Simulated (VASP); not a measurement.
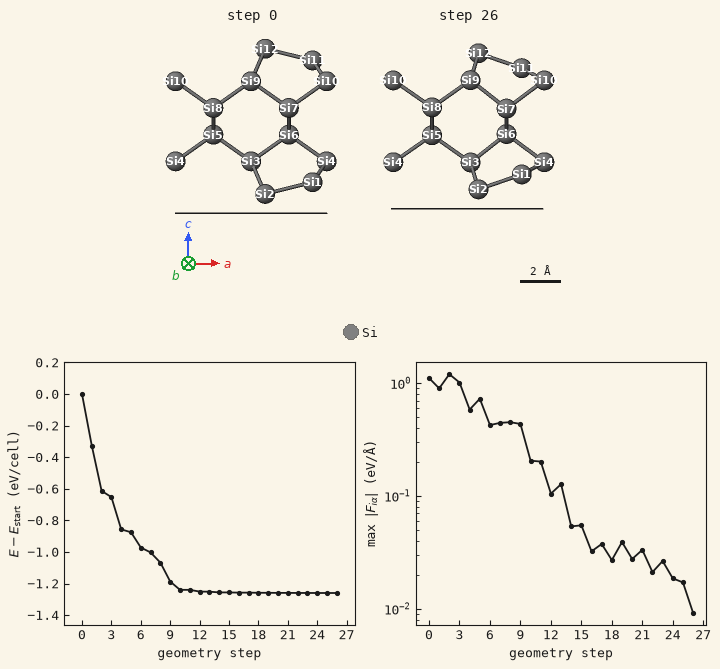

First and last geometry of a relaxation of a slab of composition Si, with the history of the run. A ball-and-stick model of the 1 × 2 repeat of the cell, outlined in the plane, without the vacuum, seen along the b axis.

The run lets the atoms move in a fixed cell.

All numbers below come from VASP, Kohn-Sham DFT of a periodic cell, PBE, VASP PAW PBE potentials, recommended.

Input file:
```
SYSTEM = Si
ALGO = Normal
DIPOL = 0.5 0.5 0.500
EDIFF = 1E-7
EDIFFG = -0.01
ENCUT = 520
GGA = PE
IBRION = 2
IDIPOL = 3
ISIF = 2
ISMEAR = 0
KPAR = 4
LASPH = .TRUE.
LCHARG = .FALSE.
LDIPOL = .TRUE.
LREAL = .FALSE.
LWAVE = .FALSE.
NELM = 120
NSW = 90
PREC = Accurate
SIGMA = 0.03
```

Run as
```bash
cat potpaw_PBE.64/Si/POTCAR > POTCAR
mpirun -np 4 vasp_std > vasp.out
```

### What do the curves and the structures tell?

It converged. After 26 geometry steps the energy has fallen by 1.260 eV per cell of the calculation. Largest force component: 1.1 eV/Å at the start, 0.0092 eV/Å at the end. The largest moves relative to the structure's centre, 0.53 Å, are those of Si1 and Si11. Si11 goes at 41° to the normal (−c side). The cell doesn't change. Some distances before and after: Si1–Si6 3.337 → 2.936 Å, Si2–Si3 2.653 → 2.408 Å, Si11–Si12 2.500 → 2.344 Å, Si3–Si5 2.368 → 2.416 Å. Among the angles between lasting bonds that change: Si1–Si4–Si6 90.7° → 76.3°, Si3–Si2–Si3 93.6° → 106.8°, Si10–Si11–Si12 114.3° → 123.7°.

Cost: the PBE relaxation behind this (12 atoms in its input) took 45 min of wall time on 4 MPI ranks of Intel Xeon Platinum 8488C (Sapphire Rapids). The host was shared with other jobs.
